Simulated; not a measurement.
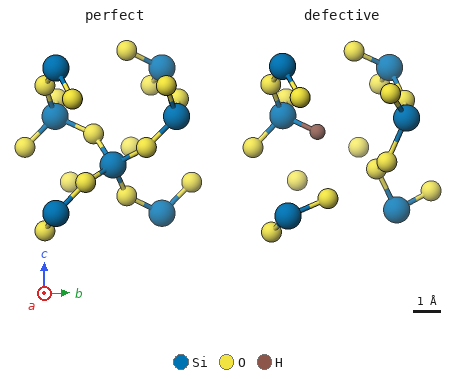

Left: perfect SiO$_{2}$. Right: the same region with a pair of point defects, after relaxing the atoms in a supercell of 72 sites. The picture is a ball-and-stick view of the atoms within 4.1 Å of one point, seen from a free direction.

Method: DFT, PBEsol, PAW, plane waves. (plane-wave cutoff 420 eV; k-point mesh 1 × 1 × 1; mesh shifted by (0.25, 0.25, 0.25); collinear spin) Fermi-Dirac smearing of 0.01 eV. A uniform background neutralises the charged cell. The axes drawn are those of the host's conventional cell.

Question: Which defect is it?

Answer: An oxygen atom is replaced by hydrogen and a silicon atom is taken out (a vacancy), the two sites 1.6 Å apart.

The charge state of the cell is +1.

Question: What does the relaxation do around it?

Answer: In the host the O atom has 2 Si at 1.62 Å; the H atom ends with 1 Si at 1.48 Å. Around the empty Si site the host had 4 O at 1.62 Å; after relaxation the nearest atoms are 3 O at 1.59 to 1.76 Å, 1 H at 1.71 Å. Of the host's atoms, an oxygen atom moves furthest from its site, by 1.29 Å. The H atom itself moves about 0.20 Å from where it was put, the exact value depending on how a shift of the host is counted. The cell's net moment is 2.00 μB.

Limits of the set-up: the cell is charged, on a uniform background, and energies carry no finite-size correction.

Run time: the PBEsol relaxation behind this (71 atoms in its input) needed 46 s of wall time on one NVIDIA GB300 GPU, with 8 threads of Arm Neoverse V2. The command was `dft run in.yaml --threads 8 --pin off --max-ram 118750MiB --runs-dir r --events-out ev --progress --plain --backend cuda --devices 0,`. The machine was shared, and the program was a development build.
